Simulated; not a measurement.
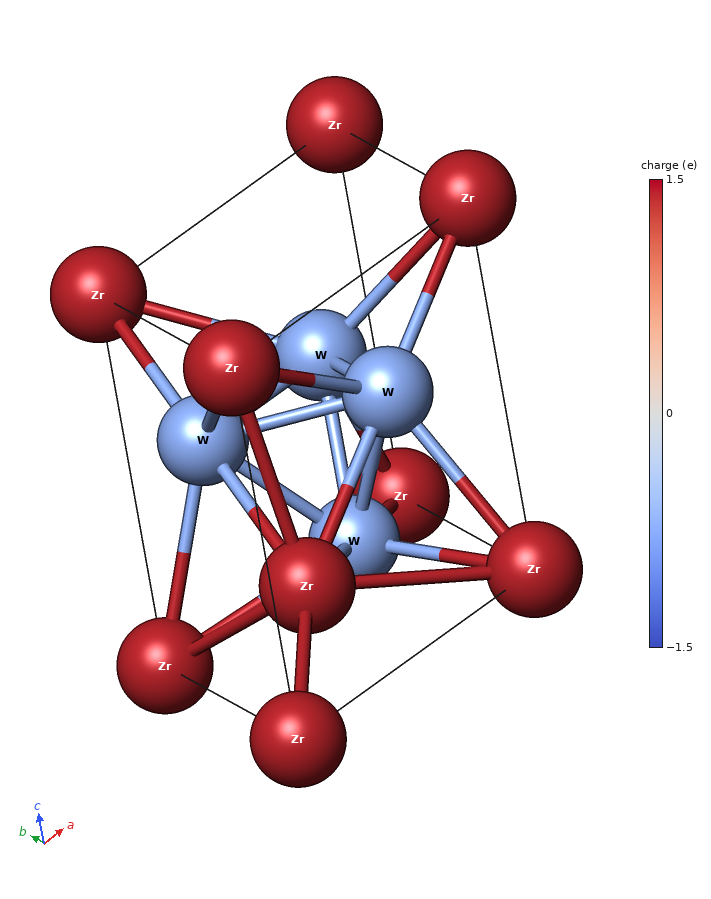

The image is a ball-and-stick drawing of a crystal, viewed slightly off an axis. One simulation cell is framed, with atoms on its boundary repeated. The atoms of this ZrW2 cell are coloured by their Bader charge.

Electronic-structure method: unnamed code, DFT, PAW plane waves, PBE. Parameters: an energy cutoff of 420 eV, an 8×8×8 sampling of the Brillouin zone, Fermi-Dirac smearing of 0.1 eV, no spin polarisation.

Question: Which atoms are positive and which negative?

Answer: Most positive: Zr; most negative: W. Charges: about Zr +1.4 e; W -0.7 e.

The geometry is that of a generated cell, made by putting these elements into a known structure type (the compound may or may not exist in this form), without relaxation. It went into a calculation with the program.

At this level of theory the cell isn't at rest (stretched, at -7 GPa), so its distances can differ from those at equilibrium, the more so the softer the solid.

Time and hardware: the run behind this (6 atoms in its input) needed 50 s of wall time on one thread (processor not recorded). The program was a development build.
